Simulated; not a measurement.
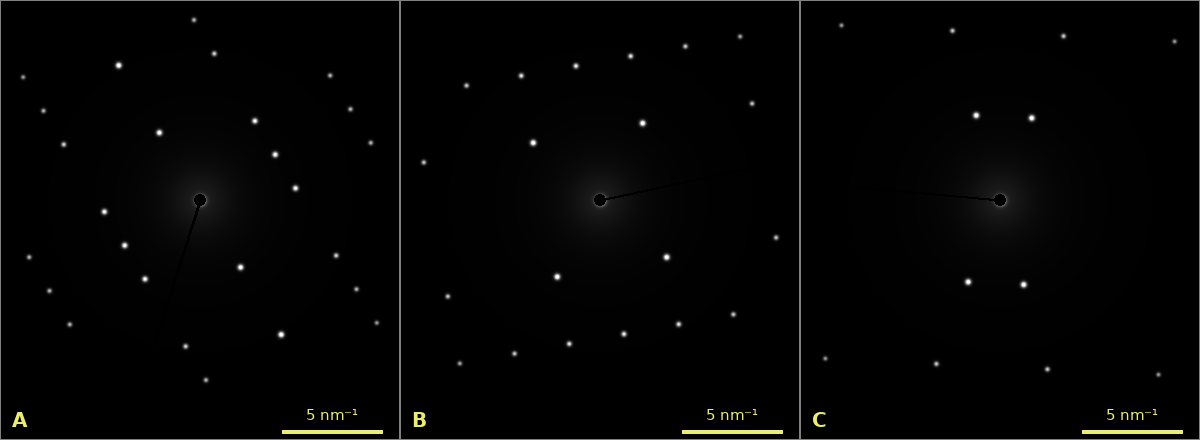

Computed electron diffraction patterns, 120 kV, single scattering only, B = 0.5 Å².

All three come from Pt, space group Pm-3n (No. 223), a = 5.09 Å. Structure: the input geometry of an electronic-structure calculation (not necessarily at equilibrium); the starting structure was generated, so it need not be a known form of this composition.

Assign the zone axes [210], [211], [221] to A, B and C.

Answer. A is [210]: rectangular net of 0 0 1 (itself extinct) at d = 5.09 Å and 1 -2 0 at d = 2.28 Å, at 90.0°. B is [211]: rectangular net of 0 1 -1 (itself too weak to see) at d = 3.60 Å and -1 1 1 (itself extinct) at d = 2.94 Å, at 90.0°. C is [221]: centred rectangular net of 1 -1 0 (itself too weak to see) at d = 3.60 Å and 1 0 -2 at d = 2.28 Å, at 71.6°.

The calculation behind this (8 atoms in its input) took 2.5 s of wall time on 4 threads of Arm Neoverse V1, with a peak memory of 0.57 GiB. The host was shared, so the time is rough. The program was a development build.
